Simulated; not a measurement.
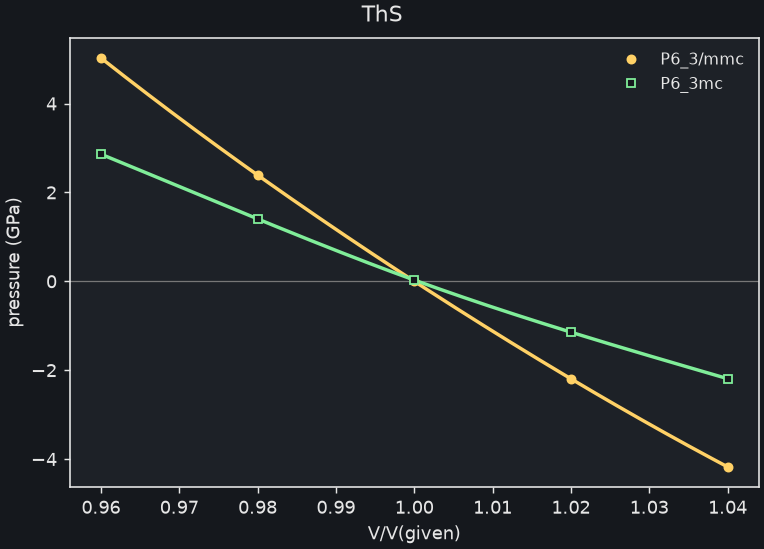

The plot gives the computed pressure against V/V(given), with one curve for each structure, for ThS.

Method: plane-wave density functional theory, PAW datasets, Gaussian smearing 0.05 eV: equation of state, the given cell scaled in volume with shape and atoms relaxed at each volume (as far as symmetry leaves them free); third-order Birch-Murnaghan fit. Level: LDA, no spin polarisation.

```
    setting    value
    PAW set   soft_2
wave cutoff   420 eV
     k mesh  10×10×4
```

V(given) differs: P6_3/mmc 22.51 Å³/atom, P6_3mc 26.82 Å³/atom.

**Order the curves by fitted bulk modulus, smallest first.**

P6_3mc 63, P6_3/mmc 115 GPa.

**For P6_3/mmc: what does the pressure do across the range?**

It falls from 5.025 GPa at V/V(given) 0.96 to −4.176 GPa at 1.04, and changes sign near 1.00.

**For P6_3mc: how does the pressure vary with V/V(given)?**

It falls from 2.860 GPa at V/V(given) 0.96 to −2.191 GPa at 1.04, and changes sign near 1.00.

Wall time of the runs with 4 atoms in the input, where recorded: LDA fixed-volume relaxation (8 runs), 11 to 25 s each; LDA single point (2 runs), 13 to 31 s each. They ran on 4 threads of Arm Neoverse N1. This isn't a like-for-like benchmark. The hosts were shared, and the program was a development build.
